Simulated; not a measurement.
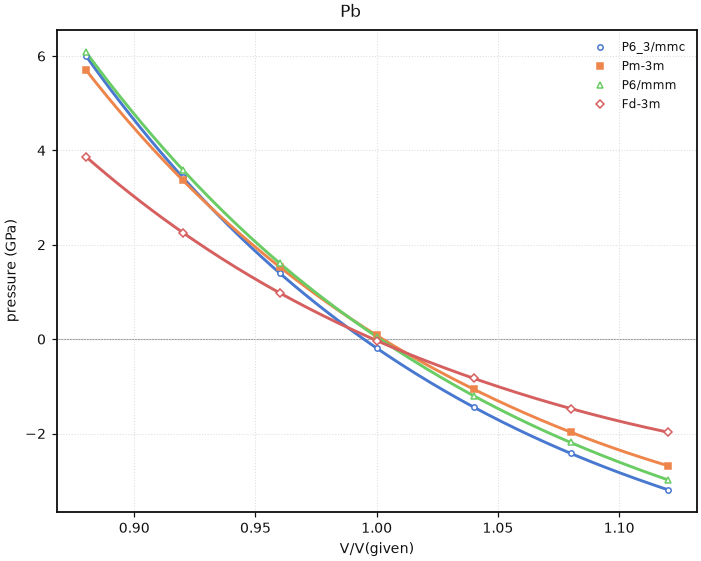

How it was computed, with an electronic-structure code: plane-wave DFT, scalar-relativistic PAW made under PBE with cores redone for the functional, no dispersion; the given relaxed cell is scaled uniformly, energy at zero smearing counts from the unscaled cell, pressure at the given Fermi-Dirac smearing is positive in compression. Level: revPBE, no spin polarisation.

```tsv
setting	value
wave cutoff	420 eV
smearing width	0.1 eV
```

Caption: Pressure against V/V(given), with one curve for each structure, for Pb.

Settings that differ: P6_3/mmc: k mesh 11×11×6; Pm-3m: k mesh 11×11×11; P6/mmm: k mesh 7×7×10; Fd-3m: k mesh 9×9×9; V(given) differs: P6_3/mmc 32.81 Å³/atom, Pm-3m 35.44 Å³/atom, P6/mmm 33.17 Å³/atom, Fd-3m 45.49 Å³/atom.

The fitted equilibrium volumes, smallest first, are P6_3/mmc 32.55, P6/mmm 33.18, Pm-3m 35.46, Fd-3m 45.32 Å³/atom. The fitted bulk moduli, smallest first, are Fd-3m 22.9, Pm-3m 32.1, P6/mmm 34.7, P6_3/mmc 36.8 GPa. For P6_3/mmc, the pressure falls from 6.01 GPa at V/V(given) 0.88 to −3.19 GPa at 1.12, and changes sign near 1.00. For Pm-3m, the pressure falls from 5.71 GPa at V/V(given) 0.88 to −2.68 GPa at 1.12, and changes sign near 1.00. For P6/mmm, the pressure falls from 6.09 GPa at V/V(given) 0.88 to −2.98 GPa at 1.12, and changes sign near 1.00.

Time and hardware: 28 timed runs behind this (revPBE equation of state) needed 0.61 to 4.5 s of wall time each (median 1.4 s), on 2 threads of various Arm Neoverse and Intel Xeon processors (where recorded). Some hosts were shared, and the program was a development build.
